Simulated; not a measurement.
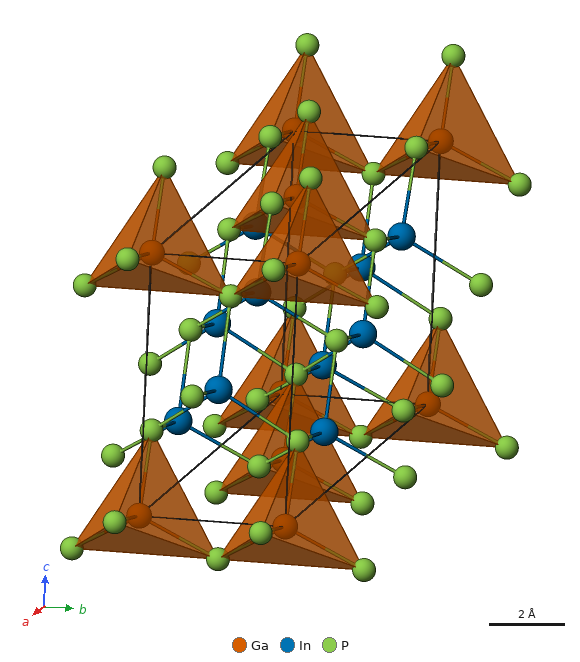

An orthographic polyhedral view of the structure, slightly off an axis. The parallelepiped is the conventional unit cell. Some neighbours outside the box are added.

In$_{3}$GaP$_{4}$, space group Cm (No. 8), a = 13.587 Å, b = 4.092 Å, c = 7.103 Å, α = 90.00°, β = 99.92°, γ = 90.00°. The initial geometry was a structure type filled with these elements by a generator (whether the compound takes this form wasn't checked). Earlier steps of the study, as a rule a relaxation of our own, may have changed the cell and positions, so they can lie some per cent off the listed ones. A calculation with the program used it as input.

This one geometry was computed with an electronic-structure code (DFT, plane waves, PAW) at five levels of theory: PBE with spin-orbit coupling, HSE06, r2SCAN, PBE0 and PBE. It was relaxed beforehand with r2SCAN.

Q: Which level gives the highest pressure at this volume, and what does that say about its equilibrium volume?

A: Highest: PBE with spin-orbit coupling (1.8 GPa) and PBE (1.8 GPa), which points to the largest equilibrium volume. Lowest, with the smallest volume: HSE06 (-0.1 GPa), r2SCAN (0.0 GPa) and PBE0 (-0.3 GPa). Levels within 0.5 GPa of each other can't be told apart.

Q: How does the band gap change with the level of theory?

A: PBE with spin-orbit coupling: a gap of 0.65 eV, direct; PBE: a gap of 0.67 eV, direct; r2SCAN: a gap of 1.09 eV, direct; HSE06: a gap of 1.48 eV, direct; PBE0: a gap of 2.12 eV, direct.

Q: Collect the results in a table.

A:
| level | cutoff (eV) | k-mesh of the run's cell | gap (eV) | pressure (GPa) |
| --- | --- | --- | --- | --- |
| PBE with spin-orbit coupling | 420 | 6×6×4 | 0.65 | 1.8 |
| HSE06 | 420 | 4×4×2 | 1.48 | -0.1 |
| r2SCAN | 500 | 6×6×4 | 1.09 | 0.0 |
| PBE0 | 420 | 4×4×2 | 2.12 | -0.3 |
| PBE | 420 | 6×6×4 | 0.67 | 1.8 |

Gaps are taken on the k-mesh or band path of each run.

Timing: 5 timed runs behind this (inputs of 8 atoms) needed 12 s to 2.1 min of wall time each (median 62 s), on 4 threads of Intel Xeon Platinum 8488C (Sapphire Rapids). For example: PBE band structure, 12 s; r2SCAN single point, 16 s; PBE0 single point, 2.1 min; HSE06 single point, 2.1 min. Launch command: `dft run input.yaml --threads 4 --pin off --max-ram 6451MiB --backend cpu --events-out ev --progress --plain --runs-dir out`. Each time covers all that its run computed. The hosts were shared, so the times are rough. The program was a development build.
